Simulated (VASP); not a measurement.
System: rocksalt YN, space group Fm-3m (No. 225), 2 atoms in the primitive cell.

```cif
data_structure
_symmetry_space_group_name_H-M 'Fm-3m'
_symmetry_Int_Tables_number 225
_cell_length_a 4.8663
_cell_length_b 4.8663
_cell_length_c 4.8663
_cell_angle_alpha 90.000
_cell_angle_beta 90.000
_cell_angle_gamma 90.000
_cell_volume 115.24
loop_
_atom_site_label
_atom_site_type_symbol
_atom_site_symmetry_multiplicity
_atom_site_Wyckoff_symbol
_atom_site_fract_x
_atom_site_fract_y
_atom_site_fract_z
_atom_site_occupancy
Y1 Y 4 a 0.00000 0.00000 0.00000 1
N1 N 4 b 0.50000 0.00000 0.00000 1
```

VASP; PBE with D3(BJ) dispersion, VASP PAW PBE potentials, release 64 (Y_sv, N), no spin polarisation, no spin-orbit coupling, 10×10×10 k mesh, 520 eV cutoff.

Predict the main features of the band structure. The path is Γ–X–W–K–Γ–L–U–W–L–K|U–X.

The bands leave a gap. The gap along this path is 0.16 eV and indirect, from the valence-band top at Γ to the conduction-band bottom at X; the smallest direct gap is 0.54 eV, at X. Three bands meet at the valence-band top at Γ: it is triply degenerate (spin aside). The direct gaps are 3.79 eV at K, 0.54 eV at X and 3.79 eV at U.

LDA, GGA and most meta-GGA functionals understate gaps.

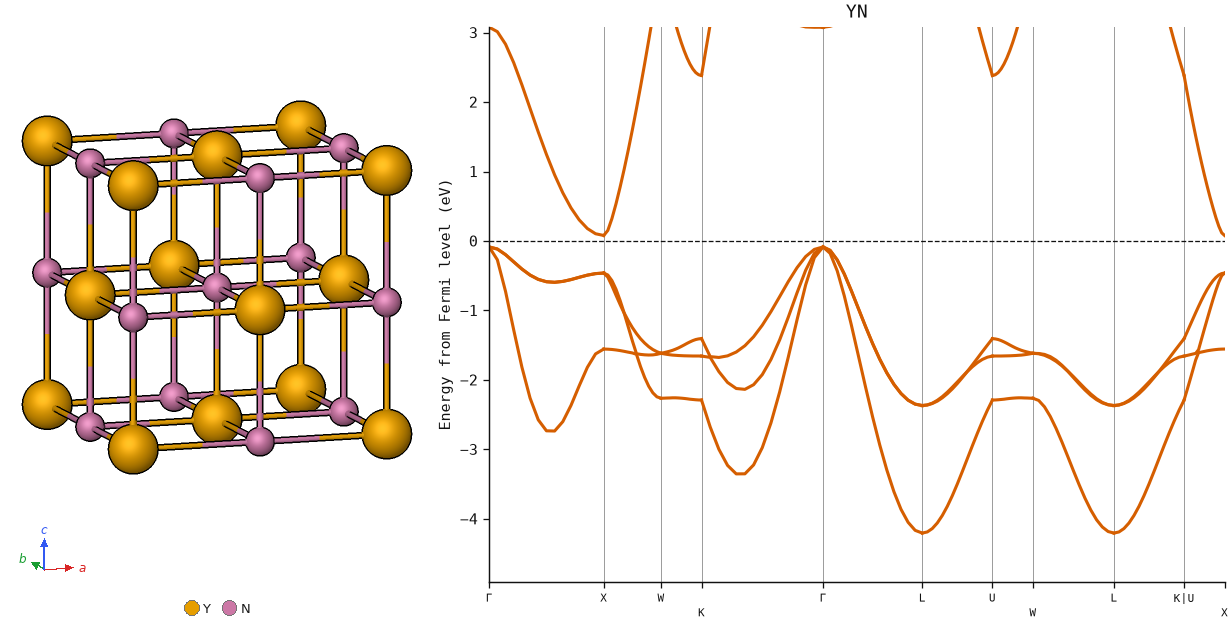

Band structure, beside the structure. Energies are counted from the Fermi level.

Timing: the PBE+D3(BJ) band structure behind this (2 atoms in its input) took 25 s on one MPI rank of Intel Xeon 6975P-C (Granite Rapids). The command was `mpirun -np 1 vasp_std > vasp.out`. The host was shared with other jobs, which can slow a run.
